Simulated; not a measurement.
CuO$_{3}$

The calculation's input:

```
crystal:
  lattice:
    - [3.3644726583, 0.0, 0.0]
    - [0.0, 3.3644726583, 0.0]
    - [0.0, 0.0, 3.3644726583]
  atoms:
    - { symbol: Cu, position: [0.0, 0.0, 0.0], spin: 0.71 }
    - { symbol: O, position: [0.0, 0.5, 0.5], spin: 1.59 }
    - { symbol: O, position: [0.5, 0.0, 0.5], spin: 1.59 }
    - { symbol: O, position: [0.5, 0.5, 0.0], spin: 1.59 }
basis:
  ecutwfc: 420
kpoints:
  mp_grid: { grid: [14, 14, 14] }
hamiltonian:
  xc: pbe
scf:
  occupations: { method: gaussian, width: 0.1 }
output:
  forces: true
  stress: true
  eigenvalues: true
  populations: true
  write_density: true
  write_potential: true
  elf: true
  volumetric_format: npy
magnetization:
  spin_polarized: true
relax:
  adjacent_minimum: "off"
  f_tol: 0.01
  max_steps: 80
  cell: { stress_tol: 0.05 }
```

Launched as:

```sh
dft run input.yaml --threads 1 --pin off --max-ram 2560MiB --backend cpu --events-out ev --progress --plain --runs-dir out
```

Below, planes, directions and counts refer to the conventional cell (a = 3.36 Å, b = 3.36 Å, c = 3.36 Å, α = 90.00°, β = 90.00°, γ = 90.00°).

The fields are those of the relaxed geometry.

Space group Pm-3m; started from the Cu3Au (L1_2)_221 prototype, which need not be the ambient phase; spin-polarised.

The calculation used DFT PBE, scalar-relativistic, plane waves, PAW.

Core electrons are frozen (PAW), and the valence fields are smoothed inside the atomic spheres.

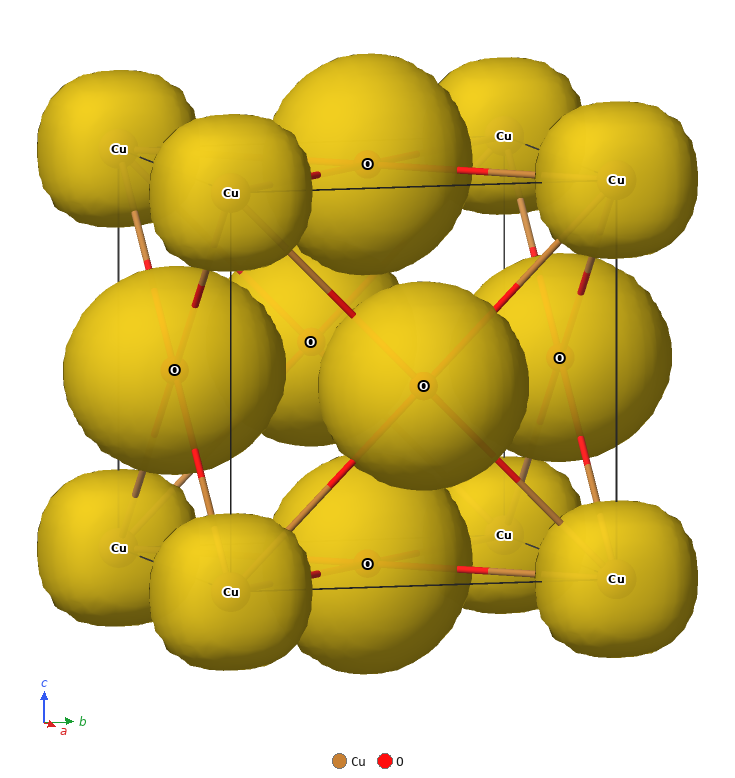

Figure 1. Isosurface of the magnetisation density (up minus down) at +0.08 e/Å³ (yellow), seen slightly off an axis. Sticks mark near contacts.

Q: Where is the spin, and how is it ordered?

A: The largest spin moments sit on Cu: +0.6 μB; O: +1.4 μB (×3) in one cell of 4 atoms: parallel main moments (a ferromagnetic arrangement) in this solution. The cell of the calculation (4 atoms) carries 5.0 μB of net spin moment.

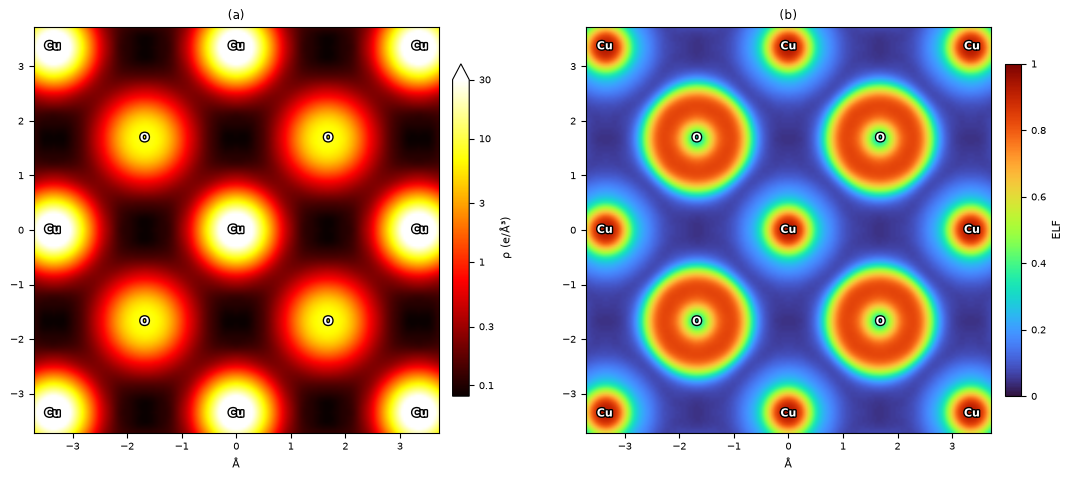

Figure 2. (a) valence charge density (pseudo); (b) ELF on the (010) plane of the conventional cell.

Q: What do the fields say about this system?

A: The section cuts through Cu and O sites.
Cu–O (2.38 Å): the density is about 0.23 e/Å³ at the midpoint; the ELF is about 0.10 at the midpoint (no localised pair shows between them).
Between the atoms the lowest density in this plane is 0.08 e/Å³.
The features right at Cu lie inside the PAW spheres, where the map follows smoothed inner orbitals and isn't to be read closely.

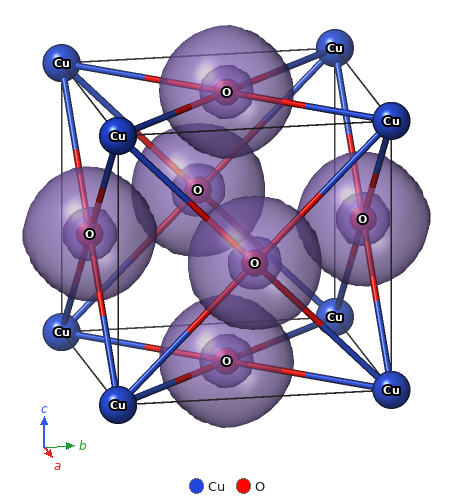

Figure 3. Isosurface of the ELF at 0.7 (purple), seen slightly off an axis. Core shells and regions of very low density are left out. Sticks mark near contacts.

Q: What do the ELF domains correspond to?

A: The surface consists of three regions wrapped around O (the valence shell of each), counted in one cell of 4 atoms. Regions shared between cells count once.

Q: Does the calculation give a band gap?

A: It has no gap at the Fermi level in this calculation; for some compounds with open d or f shells that is a failure of the functional, or of the magnetic order tried, and not a property.

The PBE cell relaxation behind this (4 atoms in its input) took 75 s on one thread of Intel Xeon Platinum 8259CL (Skylake/Cascade Lake), with a peak memory of 0.5 GiB. The host was shared with other jobs. The program was a development build.
